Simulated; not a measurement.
```
Al Ru
1.0
     5.21360    0.00000    0.00000
     0.00000    5.21360    0.00000
     0.00000    0.00000    5.21360
Al Ru
6 2
Direct
  0.50000 0.00000 0.00000
  0.00000 0.50000 0.50000
  0.00000 0.50000 0.00000
  0.50000 0.00000 0.50000
  0.00000 0.00000 0.50000
  0.50000 0.50000 0.00000
  0.00000 0.00000 0.00000
  0.50000 0.50000 0.50000
```

Space group Im-3m; a structure generated by program, which may or may not match a known phase; computed without spin polarisation.

Level of theory: DFT PBE, scalar-relativistic, plane waves, PAW.

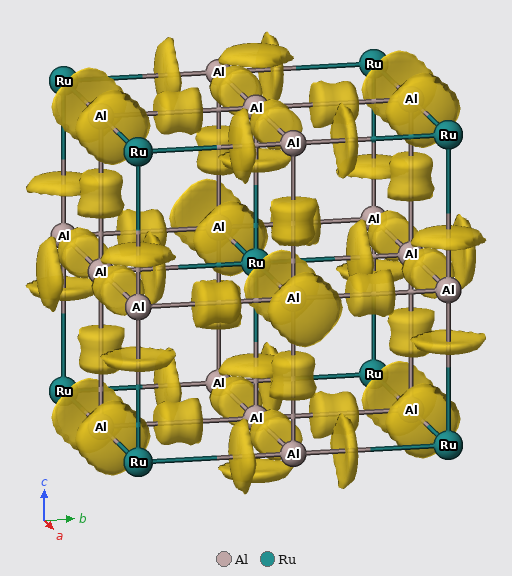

Al3Ru. Isosurface of the ELF at 0.65 (yellow), seen slightly off an axis. Only the valence region is drawn (cores and ρ < 0.01 e/Å³ removed). Sticks mark near contacts.

Describe the localisation domains.

The ELF exceeds this value in twelve regions between bonded Al–Al atoms and twelve lobes of the valence shell of Al pointing towards Ru (polar bonds), counted in one cell of 8 atoms. Regions shared between cells count once.

Values along some short contacts:
Al–Al (2.61 Å): the ELF peaks at about 0.70 between the atoms. Al–Ru (2.61 Å): the ELF is about 0.40 at the midpoint.

Time and hardware: the PBE cell relaxation behind this (4 atoms in its input) needed 15 s of wall time on one thread of Arm Neoverse V2, with a peak memory of 0.38 GiB. Command: `dft run input.yaml --threads 1 --pin off --max-ram 2560MiB --backend cpu --events-out ev --progress --plain --runs-dir out`. The host was shared, and the program was a development build.
